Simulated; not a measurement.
Input

```
crystal:
  lattice:
    - [3.6705803051, 0.0, 0.0]
    - [-1.8352901526, 3.1788157909, 0.0]
    - [0.0, 0.0, 29.6879249488]
  atoms:
    - { symbol: Sn, position: [0.0, 0.0, 0.3031535554] }
    - { symbol: S, position: [0.3333333333, 0.6666666667, 0.3523903125] }
    - { symbol: S, position: [0.6666666667, 0.3333333333, 0.2539167982] }
  periodic: [true, true, false]
kpoints:
  mp_grid: { grid: [6, 6, 1] }
  band_path:
    path:
      - [0.0, 0.0, 0.0]
      - [0.5, 0.0, 0.0]
      - [0.3333333333, 0.3333333333, 0.0]
      - [0.0, 0.148437, 0.0]
      - [0.0, 0.5, 0.0]
    npoints: 1
hamiltonian:
  xc: hse06
scf:
  occupations: { method: fixed }
  n_extra_bands: 4
output:
  forces: true
  stress: true
  eigenvalues: true
  write_density: true
  write_potential: true
  elf: true
  volumetric_format: npy
```

Command:

```sh
dft run input.yaml --threads 4 --pin off --max-ram 5529MiB --backend cpu --events-out ev --progress --plain --runs-dir out
```

Started from the 1T monolayer prototype, which need not be the ambient phase.

All numbers below come from an electronic-structure code, DFT, HSE06, plane waves, PAW.

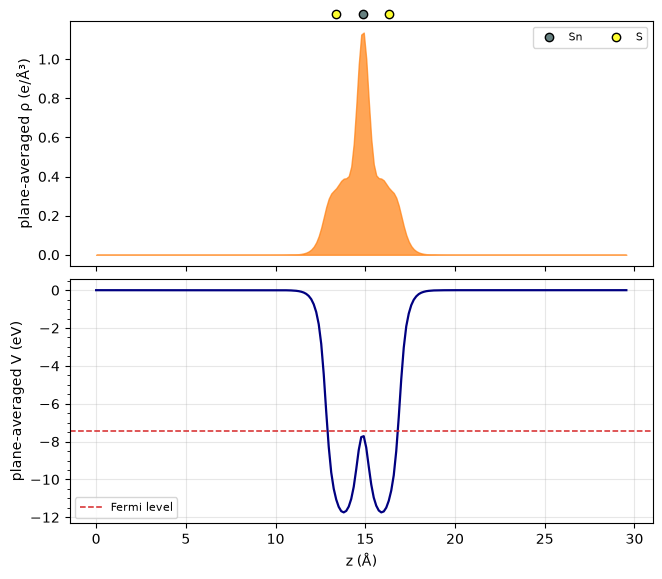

SnS₂ (slab). Plane average of the electrostatic potential energy of an electron and of the valence electron density across the slab. Circles mark the heights of the atoms.

### How far above the Fermi level of the calculation is the vacuum level?

7.4 eV. The slab has a gap, so where the Fermi level lies in it, or at its edge, is a convention, and this isn't a work function in the metallic sense.

### What are the slab's thickness and the vacuum gap?

The outermost nuclei are 2.9 Å apart, in 3 atomic planes; the rest of the cell's height, 26.8 Å, is vacuum.

Run time: the HSE06 single point behind this (3 atoms in its input) took 74 s on 4 threads of Intel Xeon Platinum 8488C (Sapphire Rapids), with a peak memory of 4.2 GiB. The host was shared with other jobs. The program was a development build.
